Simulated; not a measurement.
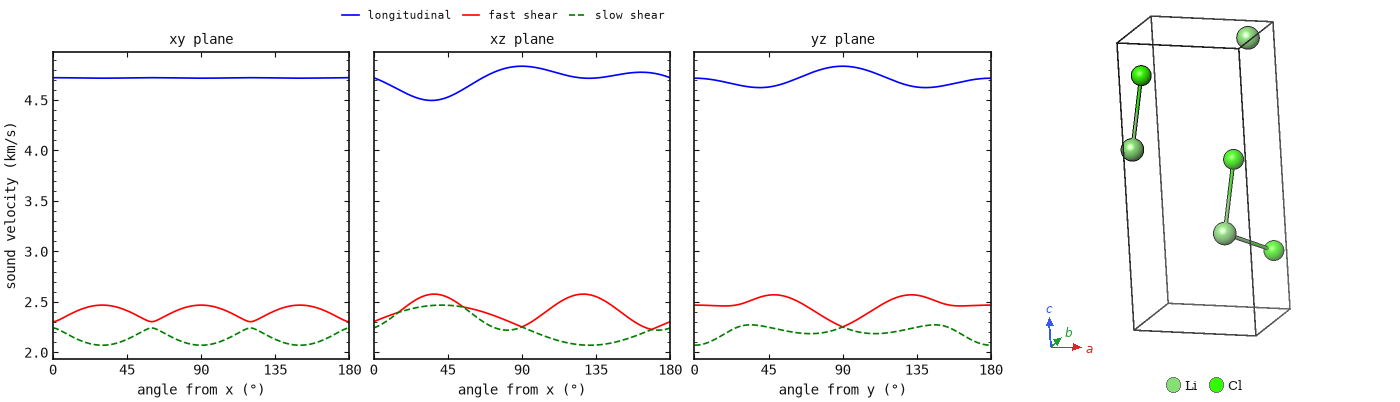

The figure shows the sound velocities against the direction of travel in the xy, xz and yz planes, from the elastic constants and the density for LiCl, space group R3m (No. 160) (cell built by us, not taken from a database). The cell is drawn beside the plot.

Starting cell:
```yaml
crystal:
  lattice:
    - [3.39217, -1.95868, 0.00864]
    - [3.39217, 1.95868, 0.00864]
    - [-2.28625, 0.00000, 9.47120]
  atoms:
    - { symbol: Li, position: [0.83532, 0.83532, 0.95636] }
    - { symbol: Li, position: [0.61363, 0.61363, 0.29128] }
    - { symbol: Li, position: [0.05779, 0.05779, 0.62373] }
    - { symbol: Cl, position: [0.69762, 0.69762, 0.54329] }
    - { symbol: Cl, position: [0.14183, 0.14183, 0.87587] }
    - { symbol: Cl, position: [0.91970, 0.91970, 0.20947] }
```

Computed with an electronic-structure code: elastic stress-strain coefficients at zero temperature from small strains of the given cell, Voigt order xx yy zz yz xz xy, Cartesian axes of the cell vectors; plane waves with PAW datasets, Γ-centred k mesh. Level: PBE, no spin polarisation.

- wave cutoff: 420 eV
- k mesh: 8×8×4
- occupations: fixed
- ions: relaxed
- strain amplitude: 0.002

### How fast does sound travel along the Cartesian axes?

Along x the longitudinal wave runs at 4.72 km/s and the transverse ones at 2.30 and 2.24 km/s; along y the longitudinal wave runs at 4.72 km/s and the transverse ones at 2.47 and 2.07 km/s; along z the longitudinal wave runs at 4.84 km/s and the transverse ones at 2.25 and 2.25 km/s; along x + y they run at 4.72, 2.41 and 2.13 km/s (density 1.68 g/cm³).

The computed values:

Stiffness matrix C (GPa), Voigt order:
```json
{"": "xx", "xx": "37.3", "yy": "19.5", "zz": "16.4", "yz": "0.0", "xz": "-1.5", "xy": "0.0"}
{"": "yy", "xx": "19.5", "yy": "37.3", "zz": "16.4", "yz": "0.0", "xz": "1.5", "xy": "0.0"}
{"": "zz", "xx": "16.4", "yy": "16.4", "zz": "39.2", "yz": "0.0", "xz": "0.0", "xy": "0.0"}
{"": "yz", "xx": "0.0", "yy": "0.0", "zz": "0.0", "yz": "8.5", "xz": "0.0", "xy": "1.5"}
{"": "xz", "xx": "-1.5", "yy": "1.5", "zz": "0.0", "yz": "0.0", "xz": "8.5", "xy": "0.0"}
{"": "xy", "xx": "0.0", "yy": "0.0", "zz": "0.0", "yz": "1.5", "xz": "0.0", "xy": "8.9"}
```

The PBE elastic-constant run behind this (6 atoms in its input) took 29 min (wall time) on one thread of Arm Neoverse V1, with a peak memory of 0.61 GiB. Command: `dft run input.yaml --threads 1 --pin off --max-ram 2560MiB --backend cpu --events-out ev --progress --plain --runs-dir out`. The host was shared with other jobs. The program was a development build.
